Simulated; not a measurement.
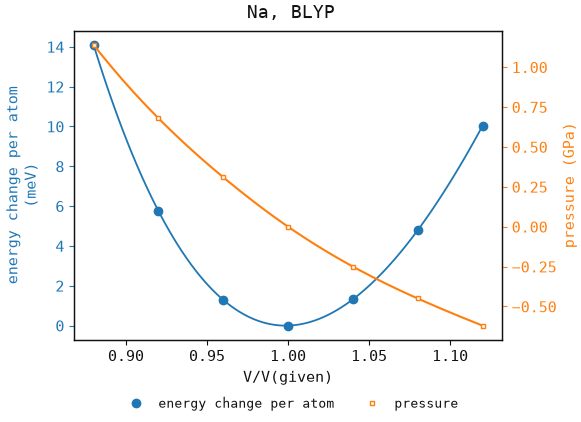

The plot gives the computed energy change per atom and pressure against V/V(given) for Na, space group P6/mmm (No. 191).

The given structure:
```yaml
crystal:
  lattice:
    - [6.03597, 0.00000, 0.00000]
    - [-3.01798, 5.22730, 0.00000]
    - [0.00000, 0.00000, 3.58623]
  atoms:
    - { symbol: Na, position: [0.00000, 0.00000, 0.00000] }
    - { symbol: Na, position: [0.33333, 0.66667, 0.50000] }
    - { symbol: Na, position: [0.66667, 0.33333, 0.50000] }
```

Method: plane-wave DFT, scalar-relativistic PAW made under PBE with cores redone for the functional, no dispersion; the given relaxed cell is scaled uniformly, energy at zero smearing counts from the unscaled cell, pressure at the given Fermi-Dirac smearing is positive in compression. Level: BLYP, no spin polarisation.

```json
{"setting": "wave cutoff", "value": "420 eV"}
{"setting": "smearing width", "value": "0.1 eV"}
{"setting": "k mesh", "value": "7×7×10"}
```

V(given) is 37.72 Å³/atom.

Q: What equilibrium volume and bulk modulus follow from the curve?

A: A third-order Birch–Murnaghan fit gives V0 = 37.66 Å³/atom, B0 = 6.95 GPa and B′ = 3.9.

Q: What does the pressure do across the range?

A: It falls from 1.14 GPa at V/V(given) 0.88 to −0.62 GPa at 1.12, and changes sign near 1.00.

Timing: 7 timed runs behind this (BLYP equation of state; inputs of 3 atoms) needed 1.1 to 1.9 s of wall time each (median 1.5 s), on 2 threads of Intel Xeon 6975P-C (Granite Rapids). The hosts were shared, so the times are rough. The program was a development build.
